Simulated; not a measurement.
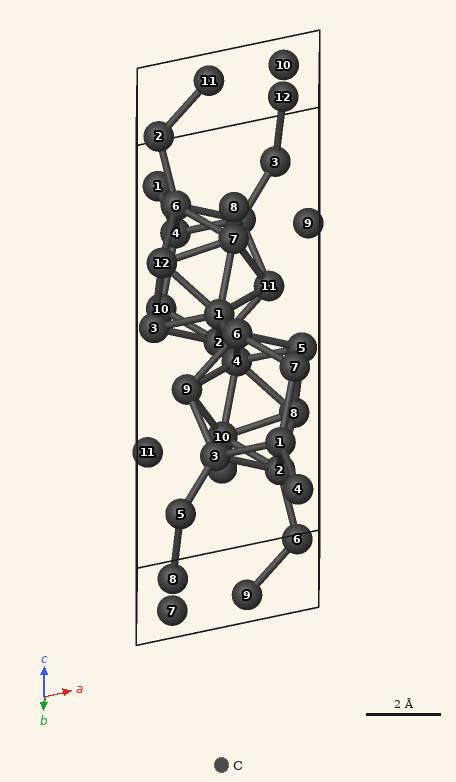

The input geometry (ball-and-stick view of the cell 3 times as large as that of the calculation, set on its symmetry axes, seen at an oblique angle; atoms are numbered from 1 in the order of the input). Near neighbours in the crystal (not all of them lie inside the picture): C has 6 C at 1.95 to 2.11 Å; C has 5 C at 2.08 to 2.11 Å.

# Run report: C, single-point calculation

- system: C (R-3m, 12 atoms in the cell)
- method: DFT PBE, scalar-relativistic, plane waves, PAW, no spin polarisation

The structure was made by swapping elements on the sites of another compound; it need not be a known phase. It belongs to a series of runs on one base structure; here: alpha-boron type (R-3m, No. 166). Figures and captions count atoms from 1; the log counts them from 0 in places.

**The input**
```yaml
crystal:
  lattice:
    - [2.8676954686, 1.6556647507, 4.8905740518]
    - [-2.8676954686, 1.6556647507, 4.8905740518]
    - [0.0, -3.3113295014, 4.8905740518]
  atoms:
    - { symbol: C, position: [0.01019, 0.65361, 0.01019] }
    - { symbol: C, position: [0.01019, 0.01019, 0.65361] }
    - { symbol: C, position: [0.65361, 0.01019, 0.01019] }
    - { symbol: C, position: [0.98981, 0.34639, 0.98981] }
    - { symbol: C, position: [0.34639, 0.98981, 0.98981] }
    - { symbol: C, position: [0.98981, 0.98981, 0.34639] }
    - { symbol: C, position: [0.22118, 0.6306, 0.22118] }
    - { symbol: C, position: [0.22118, 0.22118, 0.6306] }
    - { symbol: C, position: [0.6306, 0.22118, 0.22118] }
    - { symbol: C, position: [0.77882, 0.3694, 0.77882] }
    - { symbol: C, position: [0.3694, 0.77882, 0.77882] }
    - { symbol: C, position: [0.77882, 0.77882, 0.3694] }
basis:
  ecutwfc: 420
kpoints:
  mp_grid: { grid: [6, 6, 6] }
hamiltonian:
  xc: pbe
scf:
  occupations: { method: gaussian, width: 0.1 }
  lower_state_search: "off"
output:
  forces: true
  stress: true
  eigenvalues: true
```

Machine: 1 thread of an x86-64 CPU, shared host.

**Log**
```
Engine: dft, x86_64-unknown-linux-gnu
Pseudopotentials: kind: paw
Pseudopotential: C, paw, valence charge 4, recommended cutoff 420 eV (normal), C.paw
Functional definition: PBE
  parameter kappa = 0.804
  parameter beta = 0.06672455060314922
  exchange = pbe_x(kappa = kappa, mu = beta*pi^2/3)
  correlation = pbe_c(beta = beta)
Crystal: 12 atoms, lattice volume = 139.321 Å³
Basis set: ecut = 420 eV, 2741 PW (Γ), exchange–correlation on 80×80×80 points (8 copies of the dense FFT grid, shifted against one another)
Bands: 36, of which v1, the nominal top of the filled ones, is band 24 counted from 1 (23 counted from 0)
Symmetry: 12 space group operations
Space group: R-3m (ITA 166), of the structure as read, at distance tolerance 5.2e-5 Å
k-points: 32 of 216
Non-local potential: C, projectors of the file, l = 0: 2, l = 1: 2, l = 2: 1
PAW form: soft (Blöchl's): semilocal exchange-correlation on the pseudo side does not see the compensation charge
PAW one-centre angular grid: C, 110 points (default); XC on 64 Gauss nodes
Initial density: superposition of atomic densities (neutral atoms: chi_scale 0, normalization atom), corrected by the library's trained network
Initial wavefunctions: pseudopotential atomic-orbital guess
Functional: x = pbe(κ = 0.804, μ = 0.2195149727645171), c = pbe(β = 0.06672455060314922)
SCF iter   1: F=—  HF=-2962.720316 eV  |F-HF|=—  |Δ(HF+E_count)|=         —  Δρ=1.08e-2  dr2=1.24e-1  ethr=1.77e-3  ⟨swp⟩=4.8  Hψ=4755  notcnv=0
preconditioner: auto → LDOS  [metal: Δε(μ)=0.013 eV  Ē_g=8.659 eV  σ=0.100 eV  W_gap=0.07  n_scr=26 (ndim 8)  ℏωp=21.8 eV  f_vac=0.037  D(μ)=7.49/eV (n_scr^D=64)  β→1.0]
SCF iter   2: F=—  HF=-2962.706588 eV  |F-HF|=—  |Δ(HF+E_count)|=   1.37e-2  Δρ=5.76e-3  dr2=4.00e-2  ethr=2.59e-4  ⟨swp⟩=2.0  Hψ=2095  notcnv=0  defer=164
SCF iter   3: F=—  HF=-2962.698648 eV  |F-HF|=—  |Δ(HF+E_count)|=   7.94e-3  Δρ=8.14e-4  dr2=1.35e-3  ethr=8.34e-5  ⟨swp⟩=2.0  Hψ=1595  notcnv=0  defer=164
SCF iter   4: F=—  HF=-2962.698700 eV  |F-HF|=—  |Δ(HF+E_count)|=   5.23e-5  Δρ=2.09e-4  dr2=6.66e-5  ethr=2.82e-6  ⟨swp⟩=2.0  Hψ=1692  notcnv=0  defer=164
SCF iter   5: F=—  HF=-2962.698747 eV  |F-HF|=—  |Δ(HF+E_count)|=   4.68e-5  Δρ=5.82e-5  dr2=5.36e-6  ethr=1.39e-7  ⟨swp⟩=2.0  Hψ=1719  notcnv=0  defer=143
SCF iter   6: F=—  HF=-2962.698746 eV  |F-HF|=—  |Δ(HF+E_count)|=   4.42e-7  Δρ=1.52e-5  dr2=3.23e-7  ethr=1.12e-8  ⟨swp⟩=2.0  Hψ=1680  notcnv=0  defer=143
SCF iter   7: F=-2962.698747 eV  HF=-2962.698747 eV  |F-HF|=1.93e-9  |Δ(HF+E_count)|=   2.17e-7  Δρ=4.20e-6  dr2=2.05e-8  ethr=2.08e-10  ⟨swp⟩=9.6  Hψ=4913  notcnv=0
SCF 1 converged in 7 iterations: F = -2962.698747 eV  dr2 = 2.05e-8
  greatest PAW one-centre occupation: 0.759 electrons in one spin orbital (limit 2), on the C atom at site 11 (counted from 0), in its partial waves of l = 0
```

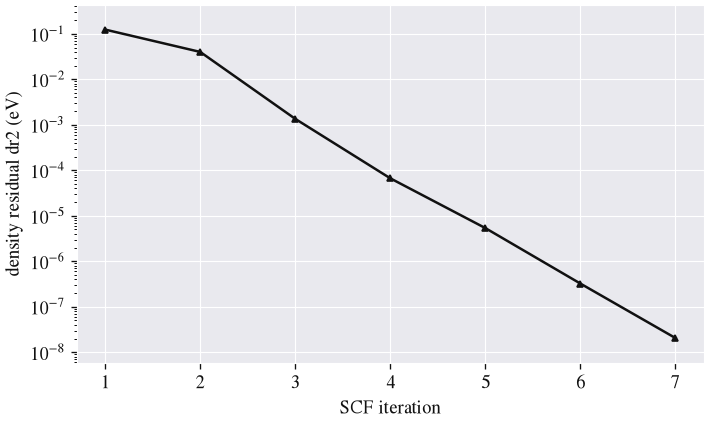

Convergence of the self-consistent field: density residual dr2 against the SCF iteration. The residual falls at every step.

```
SCF converged after 7 iterations
Free energy (F): -2962.698747 eV
Harris-Foulkes:  -2962.698747 eV  (|F-HF|=1.93e-9)
Internal energy: -2962.661753 eV  (E = F + TS)
E sigma→0 (E₀):  -2962.680250 eV
Entropy (-TS):   -0.036994 eV (-3.083 meV/atom)
Fermi energy:    4.804365 eV
--- Per-component energies (eV) ---
  E_band       = -95.753879
  E_kinetic    = 890.698223
  E_local      = -1277.445991  (includes V_loc(G=0)·N_el)
  E_nonlocal   = 337.594279
  E_hartree    = 330.740280
  E_xc         = -535.905444
  E_vxc        = -659.794886  (∫ρ·V_xc dr)
  E_paw        = -1165.700673  (= ΣΔE_a)
  E_vpaw       = -48.287686  (= ΣTr[D̂ρ^β])
  E_aug_tail   = 0.000013  (compensation charges beyond the density's cutoff)
  E_ewald      = -1542.642441
  E_smearing   = -0.036994  (= −TS)
  E_closure    = -0.000000  (closes the sum)
  Σ components = -2962.698747   (vs F -2962.698747, Δ=0.00e0)
--- Forces (eV/Å), atoms counted from 1 ---
  atom   1  C     -1.12585670     0.65001367    -0.22159580
  atom   2  C     -0.00000000    -1.30002733    -0.22159580
  atom   3  C      1.12585670     0.65001367    -0.22159580
  atom   4  C      1.12585670    -0.65001367     0.22159580
  atom   5  C     -1.12585670    -0.65001367     0.22159580
  atom   6  C      0.00000000     1.30002733     0.22159580
  atom   7  C     -1.16149400     0.67058887    -0.49205052
  atom   8  C     -0.00000000    -1.34117775    -0.49205052
  atom   9  C      1.16149400     0.67058887    -0.49205052
  atom  10  C      1.16149400    -0.67058887     0.49205052
  atom  11  C     -1.16149400    -0.67058887     0.49205052
  atom  12  C     -0.00000000     1.34117775     0.49205052
  max |Σ_I F_I| component: 2.41e-16 eV/Å
--- Stress (GPa, compression-positive) ---
      -26.215677       0.000000      -0.000000
        0.000000     -26.215677      -0.000000
        0.000000      -0.000000     -25.538749
  P = ⅓ Tr σ = -25.9900 GPa (-259.900 kbar)
--- Band table (eV; the first three rows and the last of 32) ---
  k-point 0: bands = ["-11.5073", "-8.0515", "-7.6685", "-7.6685", "-6.5609", "-6.0545", "-6.0545", "-4.6744", "-4.6744", "-3.5334", "-2.4792", "-1.0324", "-0.2498", "-0.2498", "0.6255", "0.6255", "0.7309", "0.7309", "1.1912", "1.8386", "4.3832", "4.8777", "4.8777", "4.9661", "4.9661", "5.2581", "5.2581", "6.0164", "7.0726", "7.0852", "7.3937", "7.5722", "7.5722", "7.6452", "7.6923", "7.6923"]
  k-point 1: bands = ["-11.4081", "-8.2801", "-8.0093", "-7.7333", "-6.3419", "-6.0508", "-5.7504", "-5.0512", "-4.5028", "-2.8227", "-2.1787", "-0.8476", "-0.8212", "-0.2343", "-0.0414", "0.4619", "0.7835", "0.8274", "1.4637", "2.2879", "3.8269", "4.2682", "4.3304", "4.6871", "5.0246", "5.7266", "6.0628", "6.2914", "6.5931", "6.7305", "7.1158", "7.4141", "7.5410", "7.6419", "7.6964", "7.7183"]
  k-point 2: bands = ["-11.1581", "-8.9160", "-8.2755", "-7.8455", "-6.1551", "-6.0739", "-5.4381", "-4.9424", "-4.0699", "-2.4796", "-1.5829", "-1.2494", "-0.6311", "-0.1783", "0.0336", "0.4271", "0.5227", "0.8247", "1.2283", "2.2745", "2.9074", "3.8404", "3.9989", "5.0084", "5.0809", "5.3150", "5.7394", "5.8038", "6.6450", "6.9170", "7.2155", "7.2292", "7.3574", "7.6181", "7.6345", "7.7024"]
  k-point 31: bands = ["-10.9431", "-9.6616", "-8.0958", "-8.0958", "-5.6032", "-4.9049", "-4.9049", "-3.7369", "-3.7067", "-3.7067", "-3.6563", "-3.6563", "-0.8326", "-0.5086", "0.4172", "1.0190", "1.0190", "2.0607", "3.1939", "3.2763", "3.2763", "3.3572", "3.3572", "4.7072", "4.8085", "4.8085", "5.4753", "5.5821", "5.5821", "6.7874", "7.2612", "7.2612", "7.2967", "7.2967", "7.7059", "8.1834"]
```

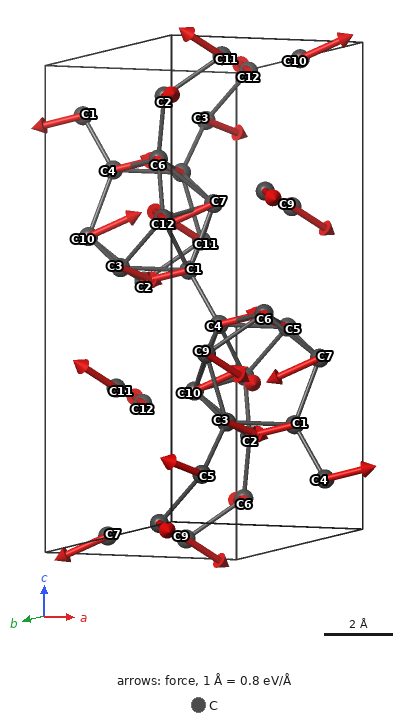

Forces on the atoms as red arrows (ball-and-stick view of the cell 3 times as large as that of the calculation, set on its symmetry axes, seen at an oblique angle; atoms are numbered from 1 in the order of the input). The largest act on C7, C8, C9, C10, C11, C12 (1.43 eV/Å); C1, C2, C3, C4, C5, C6 (1.32 eV/Å). The geometry is not a stationary point of this energy.

**Key numbers**

- outcome: converged
- space group (tolerance 0.01 Å): R-3m (166)
- electrons treated: 48
- free energy: −2962.6987 eV
- Fermi energy: 4.804 eV
- gap on the k-point mesh: none (metallic)
- pressure: −25.99 GPa
- largest force (length of the vector): 1.429 eV/Å
- wall time: 7.2 s
- peak memory: 0.55 GiB

**Remarks**

The cell is under a tension of 26 GPa at this level, so it is not at its volume of zero pressure.
